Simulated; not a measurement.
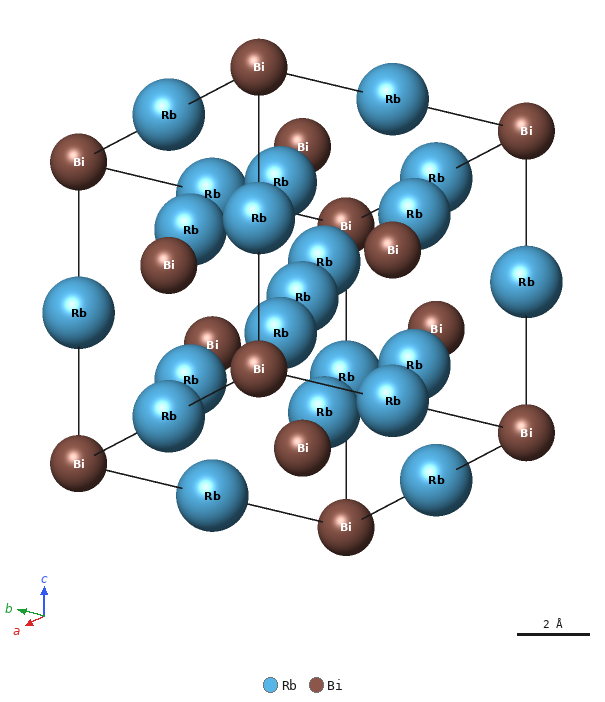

**Figure 1.** The structure as given in the input (spheres-only view of the cell 4 times as large as that of the calculation, set on its symmetry axes, seen at an oblique angle). An atom can appear more than once, as a periodic image.

## Rb₃Bi: Wannier-function calculation

Rb₃Bi (Fm-3m, 4 atoms in the cell), computed with maximally localised Wannier functions of r2SCAN bands, plane waves, PAW, no spin polarisation.

The structure was built on a prototype by a generator. The geometry comes from this level: r2SCAN. It belongs to a series of runs on one base structure; here: cation s and anion p, disentangled.

**The program's output**
```
scf.n_extra_bands = 6 over 21 filled bands (N_el = 42.0): the run solves 27 bands
Engine: dft, aarch64-unknown-linux-gnu
Pseudopotentials: kind: paw
Pseudopotential: Rb, paw, valence charge 9, recommended cutoff 500 eV (meta_gga), Rb.paw
Pseudopotential: Bi, paw, valence charge 15, recommended cutoff 500 eV (meta_gga), Bi.paw
Functional definition: r2SCAN
  parameter k0 = 0.174
  parameter k1 = 0.065
  parameter a1 = 4.9479
  exchange = r2scan_x(k0 = k0, k1 = k1, a1 = a1)
  correlation = r2scan_c
Crystal: 4 atoms, lattice volume = 181.553 Å³
Basis set: ecut = 500 eV, 4645 PW (Γ), exchange–correlation on 192×192×192 points (64 copies of the dense FFT grid, shifted against one another)
Bands: 27, of which v1, the nominal top of the filled ones, is band 21 counted from 1 (20 counted from 0)
Symmetry: 48 space group operations
Space group: Fm-3m (ITA 225), of the structure as read, at distance tolerance 5.7e-5 Å
k-points: 8 of 64
Non-local potential: Rb, projectors of the file, l = 0: 3, l = 1: 2, l = 2: 2
Non-local potential: Bi, projectors of the file, l = 0: 2, l = 1: 2, l = 2: 2, l = 3: 2
PAW form: soft (Blöchl's): semilocal exchange-correlation on the pseudo side does not see the compensation charge
PAW frozen core: Rb, regenerated for the run's functional (the file was generated under x = pbe(κ = 0.804, μ = 0.2195149727645171), c = pbe(β = 0.06672455060314922))
PAW frozen core: Bi, regenerated for the run's functional (the file was generated under x = pbe(κ = 0.804, μ = 0.2195149727645171), c = pbe(β = 0.06672455060314922))
PAW one-centre angular grid: Rb, 302 points (default); XC on 160 Gauss nodes
PAW one-centre angular grid: Bi, 590 points (default); XC on 160 Gauss nodes
Initial density: superposition of atomic densities (neutral atoms: chi_scale 0, normalization atom), corrected by the library's trained network
Initial wavefunctions: pseudopotential atomic-orbital guess
Functional: x = r2scan, c = r2scan; τ floored in thin density (d = 2e-4 eV/Å³)
SCF iter   1: F=—  HF=-22246.901262 eV  |F-HF|=—  |Δ(HF+E_count)|=         —  Δρ=4.70e-3  dr2=1.20e-1  dr2_τ=4.49e-3  ethr=1.77e-3  ⟨swp⟩=7.9  Hψ=1197  notcnv=0
preconditioner: auto → Resta (q_TF=auto, 2.138 Å⁻¹)  ε∞=2.2  [insulator: Δε(μ)=0.705 eV  Ē_g=12.865 eV  σ=0.020 eV  W_gap=1.00  n_scr=26 (ndim 8)  ℏωp=14.1 eV  f_vac=0.000  D(μ)=0.00/eV (n_scr^D=0)  ε∞_Penn≈2.2]
SCF iter   2: F=—  HF=-22246.894566 eV  |F-HF|=—  |Δ(HF+E_count)|=   6.70e-3  Δρ=2.18e-3  dr2=1.45e-2  dr2_τ=7.56e-4  ethr=2.87e-4  ⟨swp⟩=3.0  Hψ=375  notcnv=0  defer=14
SCF iter   3: F=—  HF=-22246.894231 eV  |F-HF|=—  |Δ(HF+E_count)|=   3.34e-4  Δρ=8.09e-4  dr2=8.91e-4  dr2_τ=5.27e-5  ethr=3.44e-5  ⟨swp⟩=3.0  Hψ=297  notcnv=0  defer=14
SCF iter   4: F=—  HF=-22246.894635 eV  |F-HF|=—  |Δ(HF+E_count)|=   4.04e-4  Δρ=1.71e-4  dr2=6.64e-5  dr2_τ=4.20e-6  ethr=2.12e-6  ⟨swp⟩=2.1  Hψ=269  notcnv=0  defer=14
SCF iter   5: F=—  HF=-22246.894556 eV  |F-HF|=—  |Δ(HF+E_count)|=   7.96e-5  Δρ=2.78e-5  dr2=1.95e-6  dr2_τ=1.30e-7  ethr=1.58e-7  ⟨swp⟩=2.0  Hψ=342  notcnv=0  defer=14
SCF iter   6: F=—  HF=-22246.894556 eV  |F-HF|=—  |Δ(HF+E_count)|=   7.97e-7  Δρ=6.97e-6  dr2=1.95e-7  dr2_τ=3.48e-9  ethr=4.64e-9  ⟨swp⟩=2.0  Hψ=306  notcnv=0  defer=14
SCF iter   7: F=-22246.894556 eV  HF=-22246.894556 eV  |F-HF|=4.95e-9  |Δ(HF+E_count)|=   2.07e-8  Δρ=1.73e-6  dr2=1.23e-8  dr2_τ=4.05e-10  ethr=2.38e-10  ⟨swp⟩=9.6  Hψ=902  notcnv=0
SCF 1 converged in 7 iterations: F = -22246.894556 eV  dr2 = 1.23e-8
  greatest PAW one-centre occupation: 0.984 electrons in one spin orbital (limit 2), on the Bi atom at site 3 (counted from 0), in its partial waves of l = 2
NSCF: frozen V_eff on 62 k-points
NSCF: frozen V_eff on 11 k-points
the Wannier pass solved 11 of the 64 points of its mesh, and has the states at the others by symmetry: states obtained by the crystal's operations at points that were solved too leave a residual of 1.91e-13 eV (read by the count's bands and the next), within 6.67e-6 eV
NSCF: frozen V_eff on 11 k-points
the Wannier pass solved 11 of the 64 points of its mesh, and has the states at the others by symmetry: states obtained by the crystal's operations at points that were solved too leave a residual of 3.00e-13 eV (read by the count's bands and the next), within 6.67e-6 eV
NSCF: frozen V_eff on 11 k-points
the Wannier pass solved 11 of the 64 points of its mesh, and has the states at the others by symmetry: states obtained by the crystal's operations at points that were solved too leave a residual of 4.19e-13 eV (read by the count's bands and the next), within 6.67e-6 eV
NSCF: frozen V_eff on 11 k-points
the Wannier pass solved 11 of the 64 points of its mesh, and has the states at the others by symmetry: states obtained by the crystal's operations at points that were solved too leave a residual of 5.71e-13 eV (read by the count's bands and the next), within 6.67e-6 eV
SCF converged after 7 iterations
Free energy (F): -22246.894556 eV
Harris-Foulkes:  -22246.894556 eV  (|F-HF|=4.95e-9)
Internal energy: -22246.894556 eV  (E = F + TS)
E sigma→0 (E₀):  -22246.894556 eV
Entropy (-TS):   -0.000000 eV (-0.000 meV/atom)
Fermi energy:    5.335316 eV
--- Per-component energies (eV) ---
  E_band       = -421.322703
  E_kinetic    = 880.894816
  E_local      = -3494.806498  (includes V_loc(G=0)·N_el)
  E_nonlocal   = 1076.093412
  E_hartree    = 1049.186373
  E_xc         = -513.338650
  E_vxc        = -606.976764  (∫ρ·V_xc dr)
  E_paw        = -18594.556936  (= ΣΔE_a)
  E_vpaw       = -410.231295  (= ΣTr[D̂ρ^β])
  E_aug_tail   = -0.000289  (compensation charges beyond the density's cutoff)
  E_vtau       = 35.328904  (kinetic-family band-sum trace: ∫τ·v_τ [+ j·A + Jᵃ·Aᵃ] dr)
  E_ewald      = -2650.801550
  E_core_change = 0.434765  (= ΣΔE_core)
  E_smearing   = -0.000000  (= −TS)
  E_closure    = 0.000000  (closes the sum)
  Σ components = -22246.894556   (vs F -22246.894556, Δ=0.00e0)
--- Band table (eV; the first three rows and the last of 8) ---
  k-point 0: bands = ["-24.6082", "-23.5991", "-23.5816", "-16.2753", "-16.2753", "-16.2753", "-16.2678", "-16.2678", "-8.1733", "-8.1733", "-8.1733", "-7.2275", "-7.2275", "-7.2275", "-7.0759", "-7.0759", "-7.0759", "-4.0062", "4.9074", "4.9074", "4.9074", "5.5941", "7.5946", "7.5946", "8.9267", "8.9267", "8.9267"]
  k-point 1: bands = ["-24.6073", "-23.5972", "-23.5845", "-16.2752", "-16.2752", "-16.2749", "-16.2678", "-16.2678", "-8.1816", "-8.1816", "-8.1794", "-7.2050", "-7.2050", "-7.1942", "-7.1335", "-7.0910", "-7.0910", "-3.9373", "4.2248", "4.8662", "4.8662", "6.9308", "8.0621", "8.0621", "8.5427", "8.9400", "8.9400"]
  k-point 2: bands = ["-24.6064", "-23.5918", "-23.5909", "-16.2751", "-16.2751", "-16.2746", "-16.2678", "-16.2678", "-8.1897", "-8.1897", "-8.1859", "-7.1770", "-7.1747", "-7.1747", "-7.1709", "-7.1141", "-7.1141", "-3.8756", "3.9963", "4.8380", "4.8380", "7.6495", "8.4164", "8.7094", "8.7094", "8.9628", "8.9628"]
  k-point 7: bands = ["-24.6058", "-23.5917", "-23.5917", "-16.2750", "-16.2748", "-16.2748", "-16.2678", "-16.2678", "-8.2190", "-8.1815", "-8.1815", "-7.2656", "-7.2219", "-7.1341", "-7.1341", "-7.0825", "-7.0804", "-3.8531", "4.4733", "4.4733", "4.8566", "7.0738", "8.2591", "8.2591", "8.9371", "9.3595", "9.5771"]
Wannier search: line search 1 of at most 3000: gauge-dependent spread (as the search counts it) 0.9769204 Å², largest recent change 9.0e-1 Å² and fall left 1.4e-3 Å² against conv_tol 1.0e-8 Å², 0 stops escaped
```

**File v_z.tsv**
```
# z_ang	v_es[eV]	v_tot[eV]
# format = dft-planar-average/11
# xc	r2scan
# density_cutoff_ev	2000
# datasets	Rb=:simpson_from_first_knot:soft:shift=0	Bi=:simpson_from_first_knot:soft:shift=0
# lattice	0.000000000	4.494254403	4.494254403
# lattice	4.494254403	0.000000000	4.494254403
# lattice	4.494254403	4.494254403	0.000000000
# sites	4
# site	37	2.247127202	2.247127202	2.247127202
# site	37	6.741381605	6.741381605	6.741381605
# site	37	4.494254403	4.494254403	4.494254403
# site	83	0.000000000	0.000000000	0.000000000
0.000000	1.313568e0	-6.753349e0
0.132413	1.387236e0	-6.729506e0
0.264826	1.607478e0	-6.613727e0
0.397240	1.958556e0	-6.365118e0
0.529653	2.377830e0	-6.050829e0
0.662066	2.747319e0	-5.737590e0
0.794479	2.924897e0	-5.540106e0
0.926893	2.810078e0	-5.657403e0
1.059306	2.404642e0	-6.043870e0
1.191719	1.827747e0	-6.516667e0
1.324132	1.249932e0	-6.984174e0
1.456546	8.162280e-1	-7.295821e0
1.588959	6.228479e-1	-7.392505e0
1.721372	7.042503e-1	-7.287826e0
1.853785	1.036472e0	-6.931613e0
1.986199	1.538885e0	-6.410637e0
2.118612	2.069456e0	-5.843917e0
2.251025	2.448794e0	-5.368413e0
2.383438	2.524092e0	-5.133383e0
2.515852	2.237664e0	-5.171110e0
2.648265	1.656577e0	-5.617498e0
2.780678	9.427597e-1	-6.327189e0
2.913091	2.843179e-1	-6.821345e0
3.045505	-1.688215e-1	-7.097115e0
3.177918	-3.292740e-1	-7.229524e0
3.310331	-1.688215e-1	-7.097115e0
3.442744	2.843179e-1	-6.821345e0
3.575157	9.427597e-1	-6.327189e0
3.707571	1.656577e0	-5.617498e0
3.839984	2.237664e0	-5.171110e0
3.972397	2.524092e0	-5.133383e0
4.104810	2.448794e0	-5.368413e0
4.237224	2.069456e0	-5.843917e0
4.369637	1.538885e0	-6.410637e0
4.502050	1.036472e0	-6.931613e0
4.634463	7.042503e-1	-7.287826e0
4.766877	6.228479e-1	-7.392505e0
4.899290	8.162280e-1	-7.295821e0
5.031703	1.249932e0	-6.984174e0
5.164116	1.827747e0	-6.516667e0
5.296530	2.404642e0	-6.043870e0
5.428943	2.810078e0	-5.657403e0
5.561356	2.924897e0	-5.540106e0
5.693769	2.747319e0	-5.737590e0
5.826183	2.377830e0	-6.050829e0
5.958596	1.958556e0	-6.365118e0
6.091009	1.607478e0	-6.613727e0
6.223422	1.387236e0	-6.729506e0
```

**File wannier.spreads.toml**
```
omega_i_ang2 = 27.41705406306251
omega_d_ang2 = 0.01170417474062754
omega_od_ang2 = 0.9004777495866987
omega_total_ang2 = 28.329235987389836
least_projectability = 0.46176809447209244
b_vectors_match_mmn = true
n_iter = 23
converged = true
rejected_fitted_steps = 0
dis_converged = true
dis_n_iter = 114
dis_n_moved = 0
dis_level_miss = 0.007467196569904313

[[wannier]]
r = [0.000000001338417215809114, 0.0000000012275713524914566, 0.0000000008033047969152673]
spread = 4.02438775417181

[[wannier]]
r = [-0.0000000000011078968894177805, 0.00000000041004677226931953, 0.00000000022582607332386782]
spread = 4.024388165942454

[[wannier]]
r = [0.00000000046029655683919557, -0.000000000016029538976311322, 0.00000000015855962631521152]
spread = 4.024388376062809

[[wannier]]
r = [2.2471113796144366, 2.247111375623938, 2.247143025624918]
spread = 5.407331659714176

[[wannier]]
r = [6.7413974370822425, 6.741397436057212, 6.741365782645091]
spread = 5.407331659830277

[[wannier]]
r = [4.494254410728567, 4.494254403966949, 4.4942544010349375]
spread = 5.4414083716683095

[[curvature_check]]
after_line_search = 9
omega_tilde_before_ang2 = 0.9747599161802153
krylov_steps = 34
lowest_ritz_value_ang2 = -0.14079472120495617
residual_ang2 = 5.569583138830982e-17
settled = true
first_negative_step = 2
curvature_along_ang2 = -0.14079472115150826
angle_rad = 1.305170529162845
omega_tilde_after_ang2 = 0.9131405546182645
outcome = "escaped"

[[curvature_check]]
after_line_search = 23
omega_tilde_before_ang2 = 0.9121819243273263
krylov_steps = 20
lowest_ritz_value_ang2 = 0.031304852108745146
residual_ang2 = 2.2480680446604763e-10
settled = true
outcome = "no-negative-curvature"
```

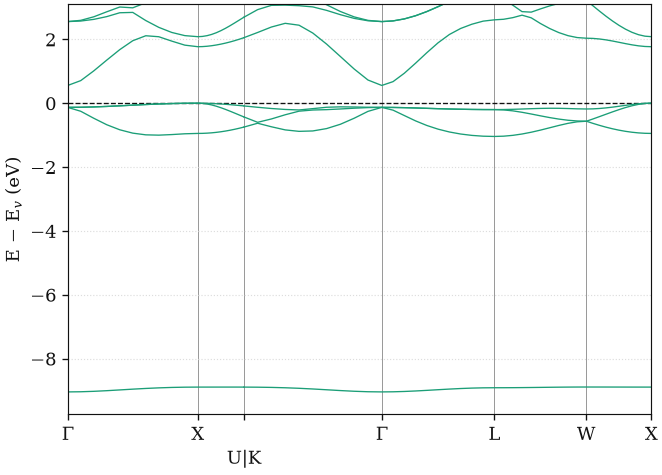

**Figure 2.** Band structure along Γ–X–U|K–Γ–L–W–X, with energies from the valence-band top. There is a gap of 0.56 eV on this path, indirect, from X to Γ.

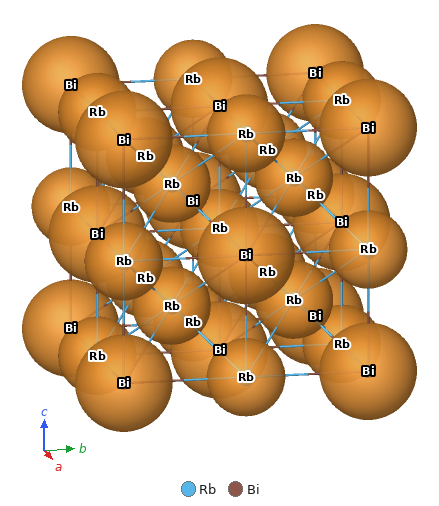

**Figure 3.** Isosurface of the valence electron density at 0.1 e/Å³ (orange), seen slightly off an axis. Sticks mark near contacts. The outline is the cell set on symmetry axes. At this value the density breaks into separate islands; it holds about 90 % of the electrons treated as valence (semicore included). It is pinched off along the Rb–Bi (3.89 Å), Rb–Rb (3.89 Å) and Rb–Bi (4.49 Å) contacts. On the grid the lowest density along these lines, outside the cores, is 0.06 e/Å³ (Rb–Bi, 3.89 Å), 0.02 e/Å³ (Rb–Rb, 3.89 Å) and 0.03 e/Å³ (Rb–Bi, 4.49 Å). Core electrons are frozen (PAW), so the fields are smoothed inside the atomic spheres.

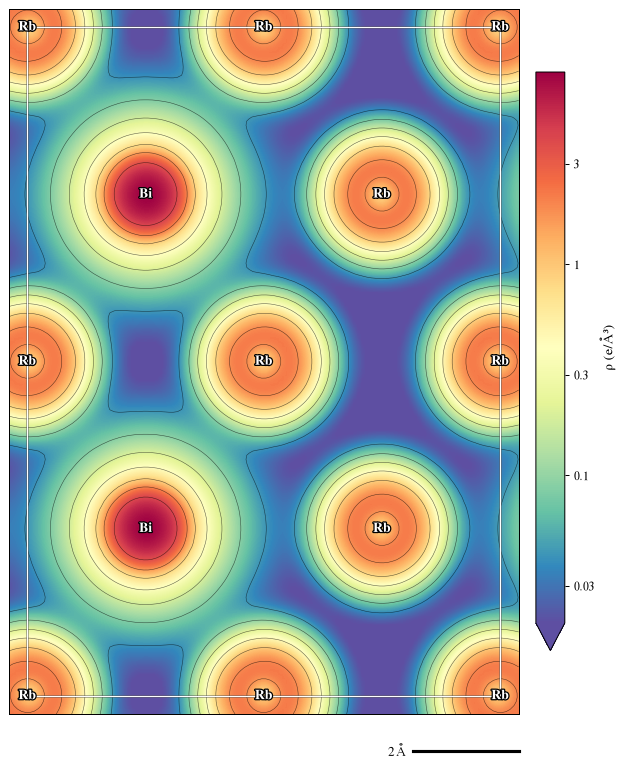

**Figure 4.** Valence pseudo-density on the (110) plane of the conventional cell. Atoms in the plane: Rb and Bi. Rb–Bi (3.89 Å): ρ at the midpoint is about 0.07 e/Å³, with its minimum of 0.06 e/Å³ about 1.8 Å from Rb. Rb–Rb (3.89 Å): ρ is about 0.02 e/Å³ halfway. Rb–Bi (4.49 Å): ρ is about 0.04 e/Å³ halfway, with its minimum of 0.03 e/Å³ about 1.9 Å from Rb. Away from the nuclei the density in this plane falls to 0.02 e/Å³ at its lowest.

The run was set up as follows.

**Input file**
```yaml
crystal:
  lattice:
    - [0.0, 4.494254403, 4.494254403]
    - [4.494254403, 0.0, 4.494254403]
    - [4.494254403, 4.494254403, 0.0]
  atoms:
    - { symbol: Rb, position: [0.25, 0.25, 0.25] }
    - { symbol: Rb, position: [0.75, 0.75, 0.75] }
    - { symbol: Rb, position: [0.5, 0.5, 0.5] }
    - { symbol: Bi, position: [0.0, 0.0, 0.0] }
kpoints:
  mp_grid: { grid: [4, 4, 4] }
  band_path:
    path:
      - [[0.0, 0.0, 0.0], [0.5, 7.015093411901e-35, 0.5], [0.625, 0.25, 0.625]]
      - [[0.375, 0.375, 0.75], [0.0, 0.0, 0.0], [0.5, 0.5, 0.5], [0.5, 0.25, 0.75], [0.5, 7.015093411901e-35, 0.5]]
    npoints: 10
hamiltonian:
  xc: r2scan
scf:
  occupations: { method: fermi_dirac, width: 0.02 }
  n_extra_bands: 6
output:
  forces: false
  stress: false
  eigenvalues: true
  wannier:
    kmesh: [4, 4, 4]
    projections: [{ species: Rb, l: s, shell: 5 }, { species: Bi, l: p, shell: 6 }]
    minimise: true
    write_hr: true
    conv_tol: 1.0e-08
    max_iter: 3000
    disentanglement: { window: [-4.96, 17.59], frozen_window: [-1.96, 6.39] }
  write_density: true
  write_potential: true
  elf: true
  volumetric_format: npy
```

**File wannier.win**
```
! dft wannier90 interface
! projections by site (counted from 0) and shell: 0 5S, 1 5S, 2 5S, 3 6P
! states of the run's bands (counted from 1): 1-50
num_bands = 50
num_wann  = 6
num_iter  = 2000
conv_tol = 1e-8
conv_window = 5
dis_win_min = -4.96
dis_win_max = 17.59
dis_froz_min = -1.96
dis_froz_max = 6.39
dis_num_iter = 10000
guiding_centres = true
write_hr = true

begin unit_cell_cart
Ang
                      0.0              4.494254403              4.494254403
              4.494254403                      0.0              4.494254403
              4.494254403              4.494254403                      0.0
end unit_cell_cart

begin atoms_frac
Rb                      0.25                     0.25                     0.25
Rb                      0.75                     0.75                     0.75
Rb                       0.5                      0.5                      0.5
Bi                       0.0                      0.0                      0.0
end atoms_frac

mp_grid = 4 4 4
```

Command:
```bash
dft run input.yaml --threads 4 --pin off --max-ram 3686MiB --backend cpu --events-out ev --progress --plain --runs-dir out
```

**Key numbers**

```tsv
quantity	value
outcome	converged
space group (tolerance 0.01 Å)	Fm-3m (225)
electrons treated	42
free energy	−22246.8946 eV
total spread of the Wannier functions	28.329 Å²
Fermi energy	5.335 eV
band gap	0.56 eV
hardware	4 threads of Arm Neoverse V2, 24 GiB of memory available, shared host
wall time	19 s (CPU time 70 s)
peak memory	0.92 GiB
```

**Remarks**

The program warns: the eigensolver left some states unconverged. Spin–orbit coupling is left out, which matters for Bi.
